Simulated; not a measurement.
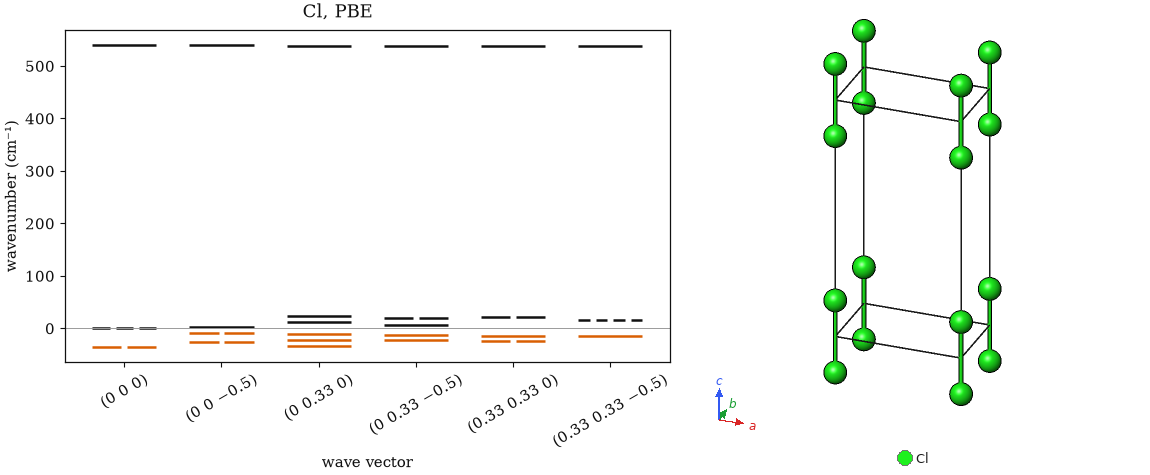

Plotted: phonon frequencies at several wave vectors (in fractions of the reciprocal vectors of the given cell) for Cl, space group P6/mmm (No. 191). Imaginary frequencies are drawn as negative. The cell is drawn beside the plot.

Structure:
```xyz
2
Lattice="4.4683 0.0000 0.0000 -2.2342 3.8697 0.0000 0.0000 0.0000 6.5689" Properties=species:S:1:pos:R:3 pbc="T T T"
Cl    0.0000    0.0000    5.5676
Cl    0.0000    0.0000    1.0013
```

Calculation: harmonic phonon frequencies at the irreducible points of a q mesh with atoms at rest in the given cell, q in fractions of the reciprocal cell vectors, no long-range term at q = 0, imaginary frequencies are negative, the first points where there are many; plane waves with PAW datasets. Level: PBE, no spin polarisation.

wave cutoff 420 eV; k mesh 9×9×6; occupations fixed; pressure 0 GPa; phonon method linear response; q mesh 3×3×2.

Is the structure dynamically stable by these modes?

15 modes are imaginary at (0 0 0), (0 0 −0.5), (0 0.33 0), (0 0.33 −0.5), (0.33 0.33 0) and (0.33 0.33 −0.5), the softest at 35.4i cm⁻¹, so the structure is dynamically unstable.

What is the highest frequency?

The highest mode among the wave vectors computed lies at 539.7 cm⁻¹, at (0 0 0).

Caveats: vibrations at or below zero.

The PBE phonon run behind this needed 2.9 min of wall time on one thread of Intel Xeon Platinum 8488C (Sapphire Rapids), with a peak memory of 0.93 GiB. Launch command: `dft run input.yaml --threads 1 --pin off --max-ram 2048MiB --backend cpu --events-out ev --progress --plain --runs-dir out`. The host was shared with other jobs. The program was a development build.
